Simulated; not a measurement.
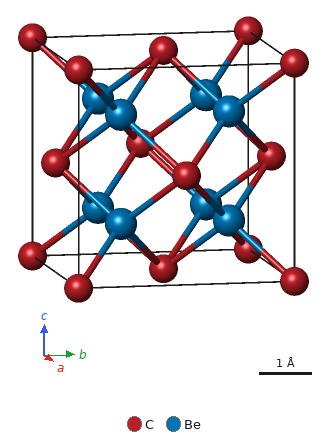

Lattice vibrations of solid Be2C (a generated structure) at a fixed volume, at the zone centre. Style: ball-and-stick. Shown: the conventional cell (4 times the calculation's cell), slightly off an axis. Lengths and directions refer to the drawn axes.

All numbers below come from DFT PBEsol, scalar-relativistic, plane waves, PAW. Set-up: plane-wave cutoff 420 eV; k-point mesh 12 × 12 × 12; occupations fixed; no spin polarisation.

Frequencies are those without the non-analytic (LO–TO) term.

### Give the spectrum at this point.

The calculation's cell holds 3 atoms, so there are 6 optical modes, in 2 levels. The optical modes span T₁u + T₂g. No level is unstable.

```json
{"level": "1", "symmetry": "T₁u", "frequency (cm⁻¹)": "654", "activity": "infrared-active"}
{"level": "2", "symmetry": "T₂g", "frequency (cm⁻¹)": "708", "activity": "Raman-active"}
```

The modes drawn as arrows (one member of each degenerate set):

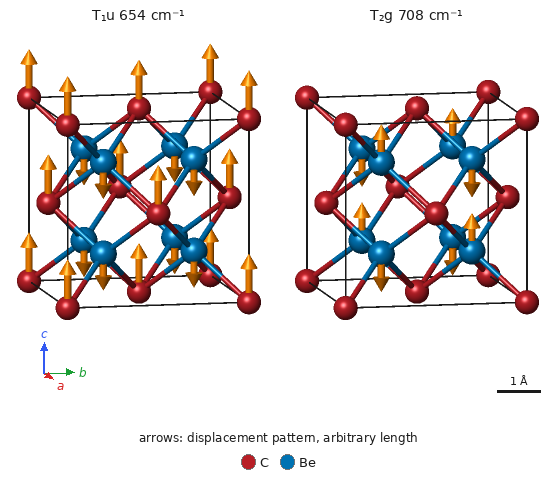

Run time: the PBEsol phonon run behind this needed 64 s (wall time) on one thread (processor not recorded). Launch command: `dft run input.yaml --threads 1 --pin off --max-ram 1228MiB --backend cpu --events-out ev --progress --plain --runs-dir out`. The program was a development build.
